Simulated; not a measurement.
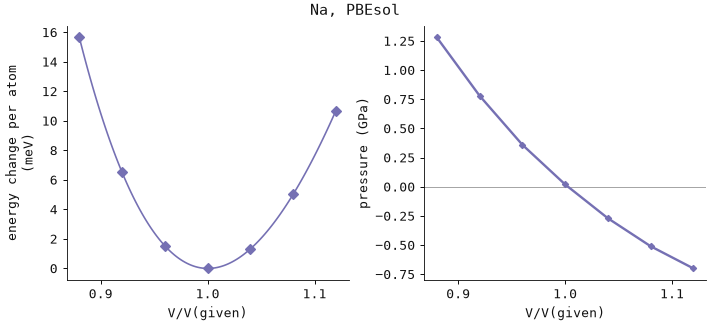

The plot gives the computed energy change per atom and pressure against V/V(given) for Na, space group P6_3/mmc (No. 194).

The given structure:
```
Na
1.0
     3.72007    0.00000    0.00000
    -1.86004    3.22168    0.00000
     0.00000    0.00000    6.07473
Na
2
Direct
  0.33333 0.66667 0.25000
  0.66667 0.33333 0.75000
```

Calculation: plane-wave DFT, scalar-relativistic PAW made under PBE with cores redone for the functional, no dispersion; the given relaxed cell is scaled uniformly, energy at zero smearing counts from the unscaled cell, pressure at the given Fermi-Dirac smearing is positive in compression. Level: PBEsol, no spin polarisation.

- wave cutoff: 420 eV
- smearing width: 0.1 eV
- k mesh: 11×11×6

V(given) is 36.40 Å³/atom.

**What equilibrium volume and bulk modulus follow from the curve?**

A third-order Birch–Murnaghan fit gives V0 = 36.41 Å³/atom, B0 = 7.83 GPa and B′ = 3.7.

**Read off the course of the pressure.**

It falls from 1.28 GPa at V/V(given) 0.88 to −0.70 GPa at 1.12, and changes sign near 1.00.

Run times: 7 timed runs behind this (PBEsol equation of state; inputs of 2 atoms) took 0.83 to 1.5 s of wall time each (median 1 s), on 2 threads of Intel Xeon Platinum 8375C (Ice Lake). The hosts were shared with other jobs. The program was a development build.
